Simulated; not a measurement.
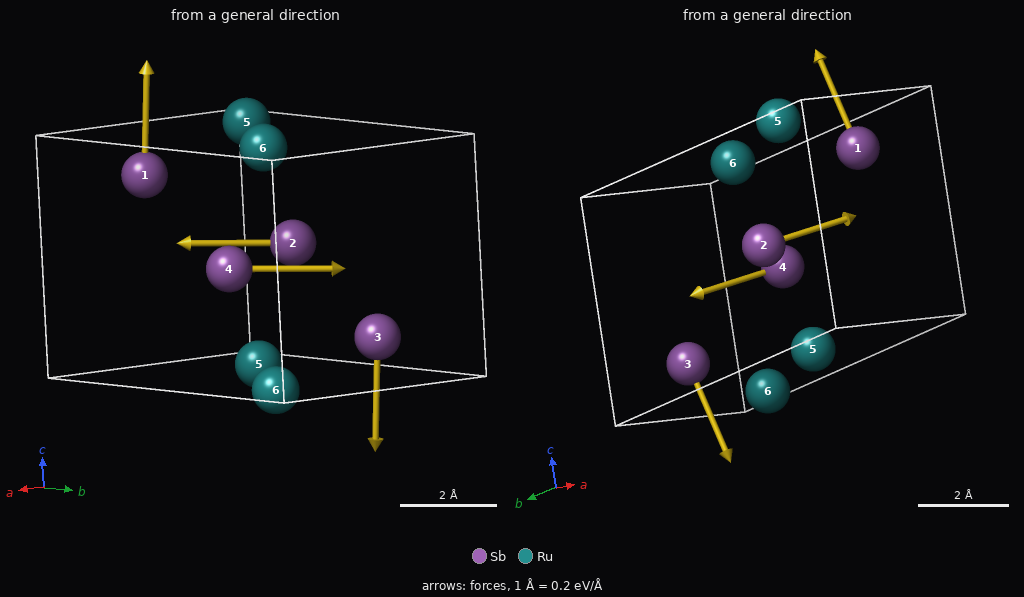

The structure above is drawn in spheres-only style and viewed from two general directions. The lines enclose the simulation cell; boundary atoms appear with their images. The arrows are the computed forces on the atoms.

System: Sb2Ru. Run with DFT, PAW plane waves, HSE06 and these settings: a basis cut at 420 eV, k-points on a 3×3×3 grid, Gaussian smearing of 0.088 eV, no spin polarisation.

Q: Would an optimiser stop at this geometry?

A: No. The atoms still feel forces of up to about 0.4 eV/Å, far above a usual threshold of 0.01 to 0.03 eV/Å.

Q: Which atom is pushed hardest?

A: All Sb atoms, about 0.4 eV/Å.

The structure is a generated cell, made by putting these elements into a known structure type (the compound may or may not exist in this form); no relaxation was done. The program was used for an electronic-structure calculation on it.

Time and hardware: the run behind this (6 atoms in its input) took 24 s (wall time) on 2 threads (processor not recorded). The program was a development build.
